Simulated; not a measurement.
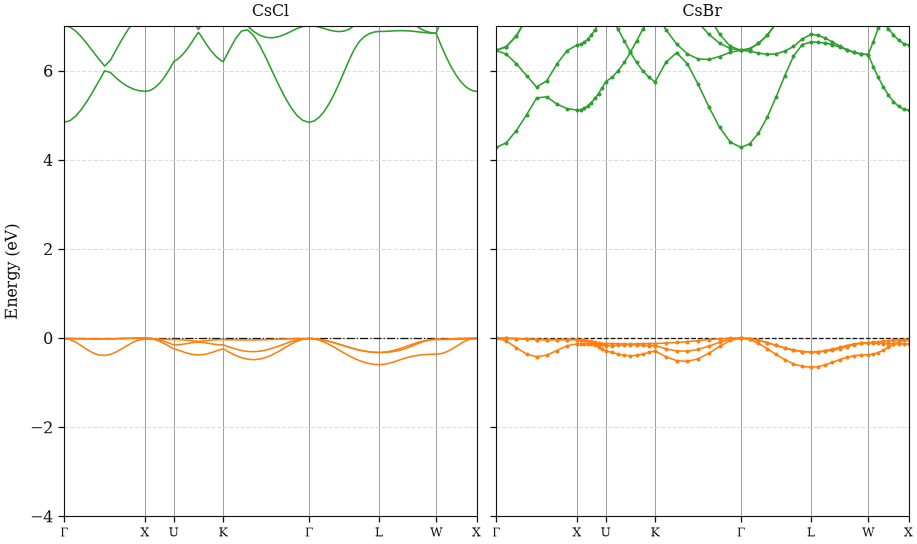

Band structures of two compounds with space group Fm-3m and 2 atoms in the cell that differ in one element, each in its own cell. Zero is the valence-band top, or the Fermi level for a metal. DFT, PBE, all-electron LAPW, scalar-relativistic, no spin polarisation.

### What does putting Br in place of Cl do to the gap?

Gaps along the path: CsCl 4.84 eV, at 44.2 Å³ per atom; CsBr 4.28 eV (direct), at 50.3 Å³ per atom. Going from Cl to the heavier Br narrows the gap by 0.57 eV.

Cost: of two timed runs behind this (inputs of 2 atoms), the shorter took 15 s of wall time and the longer 36 s, on one thread (processor not recorded). The program was a development build.
